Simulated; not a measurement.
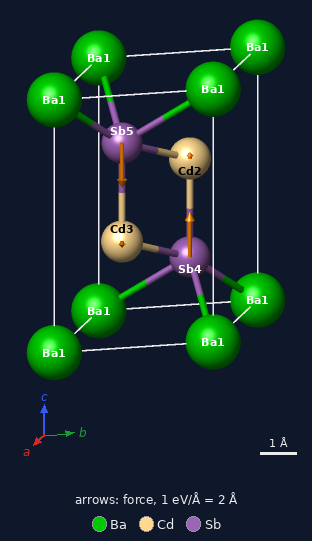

Starting geometry of a crystal of BaCd2Sb2 (built on the CaAl2Si2 type type) with the computed forces as orange arrows. Style: ball-and-stick. Shown: the cell of the calculation, slightly off an axis.

Level of theory: DFT, PBEsol, plane waves, PAW. Settings: plane-wave cutoff 420 eV; k-point mesh 6 × 6 × 4; occupations fermi dirac; smearing width 0.03 eV; no spin polarisation; cell and atoms relaxed; force threshold 0.01 eV/Å; at most 120 steps.

> What follows when this structure is relaxed?

It isn't relaxed: the largest force vector, on Sb atoms, is 0.66 eV/Å. The atoms end up moving mostly along the starting forces (cosine between the two patterns 1.00). The largest moves relative to the cell, 0.17 Å, are those of Sb4 and Sb5. Sb4 goes along +c. Largest moves by element: Sb 0.17 Å, Cd 0.03 Å. Ba stays in place. The drawn cell changes as follows: a = b 4.623 → 4.774 Å (+3.3 %), c 7.396 → 7.948 Å (+7.5 %); the volume changes by +14.6 %. Some distances before and after: Ba1–Sb4 3.205 → 3.453 Å, Cd2–Sb4 2.885 → 2.954 Å, Cd2–Sb5 2.837 → 2.880 Å. Bond angles that change, for instance: Sb4–Ba1–Sb5 87.7° → 92.5°, Sb4–Ba1–Sb4 92.3° → 87.5°, Sb4–Cd2–Sb5 109.8° → 106.8°. The space group stays P-3m1 (No. 164). Over 4 accepted moves (5 points after the start) the energy falls by 98.5 meV per atom. Largest force component: 0.66 eV/Å at the start, 0.0016 eV/Å at the end. Pressure: 7.02 GPa at the start and 0.00 GPa at the end. At 1 point the geometry stayed and the basis and grid were re-selected for the new cell (energy shift of 0.6 meV per atom at most each time). Cost: 16 s on 2 threads of Intel(R) Xeon(R) 6975P-C (Granite Rapids) (shared host), peak memory 0.59 GiB.
